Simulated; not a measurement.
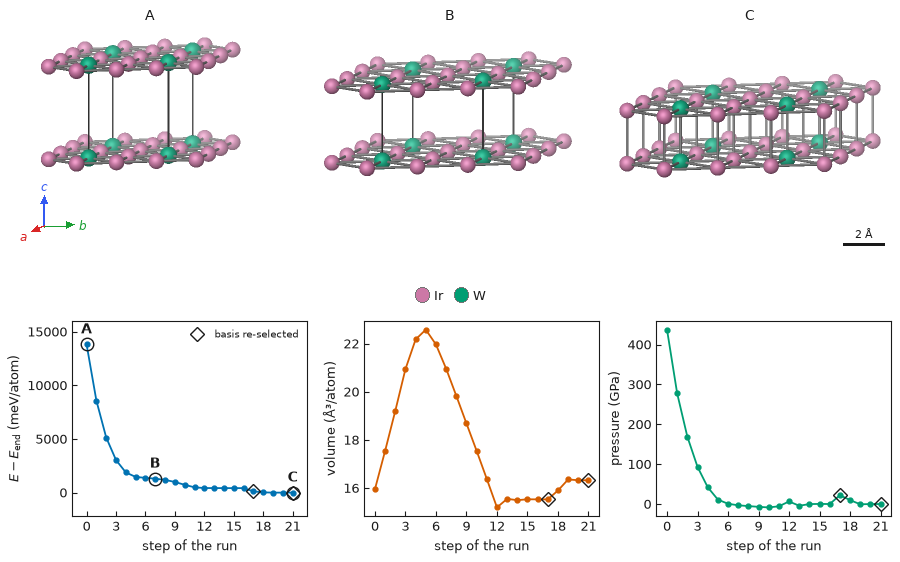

Frames of a relaxation of crystalline Ir3W (a generated structure, set up in P6/mmm) (coarse preliminary run), marked on the history of the run. Style: ball-and-stick. Shown: the cell of the calculation, slightly off an axis.

The calculation used an electronic-structure code, DFT PBE, scalar-relativistic, plane waves, PAW. Set-up: plane-wave cutoff 420 eV; k-point mesh 6 × 6 × 4; occupations gaussian; smearing width 0.1 eV; no spin polarisation; cell and atoms relaxed; force threshold 0.04 eV/Å; at most 70 steps.

### What happens along the run?

After 19 accepted moves (21 points after the start) the energy has fallen by 13812 meV per atom. All forces vanish by symmetry, so only the cell relaxes. The pressure goes from 437.50 to −0.07 GPa. The SCF was repeated twice at an unchanged geometry on a basis and grid sized afresh for the cell, which shifted the energy by 303 meV per atom at most. No atom moves by more than 0.005 Å relative to the cell. The drawn cell changes as follows: a = b 4.007 → 5.355 Å (+33.6 %), c 4.588 → 2.630 Å (−42.7 %); the volume changes by +2.3 %. Near-neighbour distances that change, for instance: Ir–Ir 4.588 → 2.630 Å, W–W 4.588 → 2.630 Å, Ir–W 2.004 → 2.677 Å, Ir–Ir 2.004 → 2.677 Å. The space group stays P6/mmm (No. 191). The run took 41 s on 1 thread of Intel(R) Xeon(R) Platinum 8488C (Sapphire Rapids), on a shared host, peak memory 0.41 GiB. Energy changes below include the shifts from bases selected anew. From step 0 to 7: volume +31.4 %, energy −12512 meV per atom. From step 7 to 21: volume −22.1 %, energy −1300 meV per atom.

| step | E − E(0), meV/atom | pressure, GPa | volume, Å³/atom | note |
| --- | --- | --- | --- | --- |
| 0 | 0.00 | 437.50 | 15.951 |  |
| 1 | -5242.29 | 277.34 | 17.542 |  |
| 2 | -8677.65 | 168.93 | 19.203 |  |
| 3 | -10776.29 | 93.26 | 20.939 |  |
| 4 | -11930.49 | 42.23 | 22.172 |  |
| 5 | -12348.80 | 11.16 | 22.581 |  |
| 6 | -12436.72 | 0.66 | 21.965 |  |
| 7 | -12512.08 | -3.18 | 20.961 |  |
| 8 | -12626.01 | -5.17 | 19.834 |  |
| 9 | -12818.69 | -7.05 | 18.684 |  |
| 10 | -13085.94 | -8.57 | 17.547 |  |
| 11 | -13316.73 | -5.67 | 16.379 |  |
| 12 | -13385.78 | 6.42 | 15.195 |  |
| 13 | -13387.95 | -4.29 | 15.552 |  |
| 14 | -13391.72 | -0.18 | 15.496 |  |
| 15 | -13391.97 | 0.25 | 15.534 |  |
| 16 | -13392.00 | -0.02 | 15.530 |  |
| 17 | -13694.69 | 22.14 | 15.530 | same geometry, new basis |
| 18 | -13788.16 | 9.90 | 15.899 |  |
| 19 | -13811.44 | -0.67 | 16.358 |  |
| 20 | -13811.58 | -0.04 | 16.324 |  |
| 21 | -13811.90 | -0.07 | 16.324 | same geometry, new basis |
